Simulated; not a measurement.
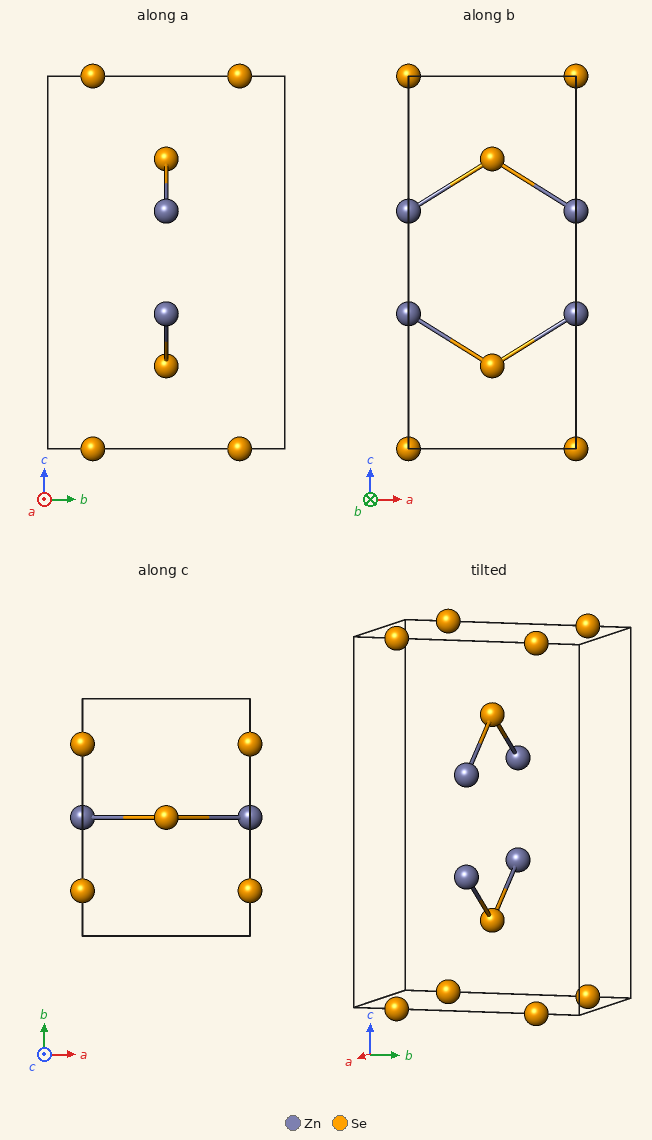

Shown here is a ball-and-stick view of the crystal, taken along the a axis, along the b axis, along the c axis and slightly off an axis. One conventional unit cell is framed, with atoms on its boundary repeated.

Lattice parameters: a = 4.0472 Å, b = 5.7303 Å, c = 9.0088 Å, α = 90.000°, β = 90.000°, γ = 90.000°.

Question: Write down what is shown as a CIF with its space group and independent sites, with free fractional coordinates to two decimals.

Answer:
```cif
data_structure
_symmetry_space_group_name_H-M 'P m m m'
_symmetry_Int_Tables_number 47
_cell_length_a 4.0472
_cell_length_b 5.7303
_cell_length_c 9.0088
_cell_angle_alpha 90.000
_cell_angle_beta 90.000
_cell_angle_gamma 90.000
_cell_volume 208.93
loop_
_atom_site_label
_atom_site_type_symbol
_atom_site_symmetry_multiplicity
_atom_site_Wyckoff_symbol
_atom_site_fract_x
_atom_site_fract_y
_atom_site_fract_z
_atom_site_occupancy
Zn1 Zn 2 r 0.00 0.50 0.36 1
Se1 Se 2 t 0.50 0.50 0.78 1
Se2 Se 2 m 0.00 0.81 0.00 1
```

Its origin is a random cell made by a generator, so it need not be a real form of the compound. This is the structure after a relaxation with the program, DFT PBE, scalar-relativistic, plane waves, PAW.

Cost: the PBE cell relaxation behind this (6 atoms in its input) took 3.1 min on one thread of Intel Xeon 6975P-C (Granite Rapids), with a peak memory of 0.94 GiB. Launch command: `dft run input.yaml --threads 1 --pin off --max-ram 2560MiB --backend cpu --events-out ev --progress --plain --runs-dir out`. The host was shared, and the program was a development build.
